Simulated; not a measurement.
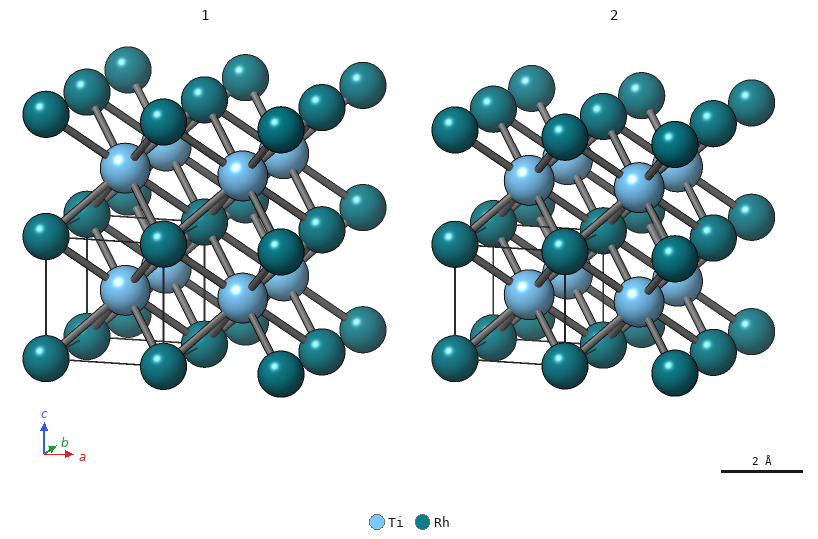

Two geometries of a crystal of TiRh (a generated structure, set up in Pm-3m) (coarse preliminary run), drawn at one scale. One is the start of a relaxation, the other its converged end. A ball-and-stick model of the cell of the calculation, repeated 2 × 2 × 2 with one cell outlined, seen slightly off an axis.

These are results of DFT PBE, scalar-relativistic, plane waves, PAW, not measurements. (plane-wave cutoff 420 eV; k-point mesh 6 × 6 × 6; occupations gaussian; smearing width 0.1 eV; no spin polarisation; cell and atoms relaxed; force threshold 0.04 eV/Å; at most 70 steps)

Which of the two is the end point?

Answer. Structure 1 is the relaxed one. The atoms keep their places relative to the cell (all moves are under 0.005 Å). The volume changes by +22.0 %, with a = b = c 2.910 → 3.110 Å (+6.8 %). Near-neighbour distances that change, for instance: Ti–Ti 2.910 → 3.110 Å, Rh–Ti 2.520 → 2.693 Å. The space group stays Pm-3m (No. 221). Over 3 accepted moves (4 points after the start) the energy falls by 0.830 eV per cell of the calculation. All forces vanish by symmetry, so only the cell relaxes. Pressure: 58.07 GPa at the start and 0.36 GPa at the end. At 1 point the geometry stayed and the basis and grid were re-selected for the new cell (energy shift of 6.2 meV per cell of the calculation at most each time). The run took 8.7 s on 1 thread of Intel(R) Xeon(R) Processor @ 2.50GHz (Skylake/Cascade Lake), on a shared host, peak memory 0.33 GiB.
